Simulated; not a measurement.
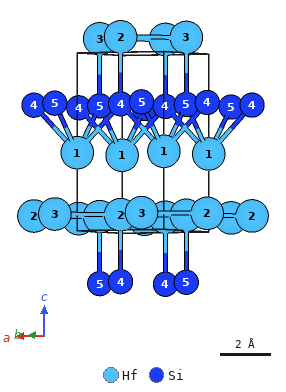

Solid Hf3Si2 (a generated structure, set up in P4mm), before the relaxation. Style: ball-and-stick. Shown: the cell of the calculation, from a free direction.

Level of theory: DFT PBE, scalar-relativistic, plane waves, PAW.

The input:
```yaml
crystal:
  lattice:
    - [3.9277098616, 0.0, 0.0]
    - [0.0, 3.9277098616, 0.0]
    - [0.0, 0.0, 7.1617270527]
  atoms:
    - { symbol: Hf, position: [0.0, 0.0, 0.4389672388] }
    - { symbol: Hf, position: [0.5, 0.0, 0.0864537153] }
    - { symbol: Hf, position: [0.0, 0.5, 0.0864537153] }
    - { symbol: Si, position: [0.5, 0.0, 0.7097407053] }
    - { symbol: Si, position: [0.0, 0.5, 0.7097407053] }
basis:
  ecutwfc: 420
kpoints:
  mp_grid: { grid: [10, 10, 6] }
hamiltonian:
  xc: pbe
scf:
  occupations: { method: gaussian, width: 0.1 }
output:
  forces: true
  stress: true
  eigenvalues: true
  write_density: true
  write_potential: true
  elf: true
  volumetric_format: npy
relax:
  adjacent_minimum: "off"
  f_tol: 0.01
  max_steps: 80
  cell: { stress_tol: 0.05 }
```

Run as
```bash
dft run input.yaml --threads 1 --pin off --max-ram 2560MiB --backend cpu --events-out ev --progress --plain --runs-dir out
```

Where does the relaxation end?

Answer. The largest move relative to the cell is that of Hf1, 0.031 Å along −c. By element the largest moves are Hf 0.031 Å, Si 0.005 Å. The volume changes by −0.6 %, with a = b 3.928 → 3.907 Å (−0.5 %), c 7.162 → 7.196 Å (+0.5 %). Among the contacts that change: Hf1–Hf2 3.198 → 3.169 Å, Hf1–Si4 2.760 → 2.785 Å, Hf2–Si4 2.698 → 2.717 Å, Hf2–Hf3 2.777 → 2.763 Å. The space group stays P4mm (No. 99). The energy falls by 1.7 meV per atom in 4 accepted moves (6 points after the start). Largest force component: 0.31 eV/Å at the start, 0.0003 eV/Å at the end. The pressure goes from −0.11 to 0.00 GPa. The line search rejected the trial step at point 1 of the run, counted from 0. The SCF was repeated once at an unchanged geometry on a basis and grid sized afresh for the cell, which shifted the energy by less than 0.05 meV per atom at most. The run took 4.4 min on 1 thread of Intel(R) Xeon(R) Platinum 8488C (Sapphire Rapids), with other jobs on the host, peak memory 0.63 GiB.

Final geometry:

```
CELL_PARAMETERS angstrom
3.90705 0.00000 0.00000
0.00000 3.90705 0.00000
0.00000 0.00000 7.19586
ATOMIC_POSITIONS crystal
Hf 0.00000 0.00000 0.43465
Hf 0.50000 0.00000 0.08795
Hf 0.00000 0.50000 0.08795
Si 0.50000 0.00000 0.71041
Si 0.00000 0.50000 0.71041
```
